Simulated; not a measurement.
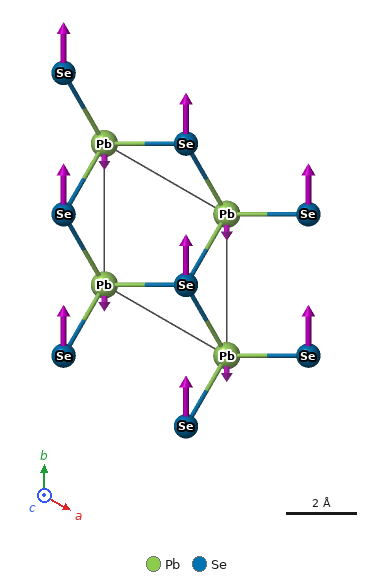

The lowest optical mode of a free-standing layer of PbSe (a generated structure), space group P3m1 (No. 156), at the zone centre. Displacements are drawn as purple arrows; their common scale and sign are arbitrary. Style: ball-and-stick. Shown: the cell of the calculation, outlined in the plane, without the vacuum, along the c axis.

All numbers below come from DFT PBE, scalar-relativistic, plane waves, PAW.

Input
```yaml
crystal:
  lattice:
    - [4.085621351, -3.818e-07, 0.0]
    - [-2.0428103449, 3.5382520711, 0.0]
    - [0.0, 0.0, 26.410224]
  atoms:
    - { symbol: Pb, position: [0.0, 0.0, 0.2736489456] }
    - { symbol: Se, position: [0.6666666667, 0.3333333333, 0.3321770406] }
  periodic: [true, true, false]
basis:
  ecutwfc: 420
kpoints:
  mp_grid: { grid: [12, 12, 1] }
hamiltonian:
  xc: pbe
scf:
  occupations: { method: fixed }
output:
  eigenvalues: true
phonons:
  method: dfpt
  eigenvectors: true
```

Command:
```bash
dft run input.yaml --threads 1 --pin off --max-ram 2048MiB --backend cpu --events-out ev --progress --plain --runs-dir out
```

Frequencies are those without the non-analytic (LO–TO) term.

> Is the structure stable against all modes at this point?

Yes: this softest mode has a real frequency, and so have all others here. That speaks for this wave vector alone: the rest of the zone isn't judged here. This is the E mode (doubly degenerate; one member of the set is drawn) at 133 cm⁻¹, the lowest optical level, infrared- and Raman-active by symmetry. The Se sublattice moves against the Pb sublattice, along b of the drawn cell; the kinetic energy is shared as Se 72 %, Pb 28 %.

The PBE phonon run behind this needed 1.9 min of wall time on one thread of Intel Xeon Platinum 8488C (Sapphire Rapids), with a peak memory of 1.5 GiB. The host was shared, and the program was a development build.
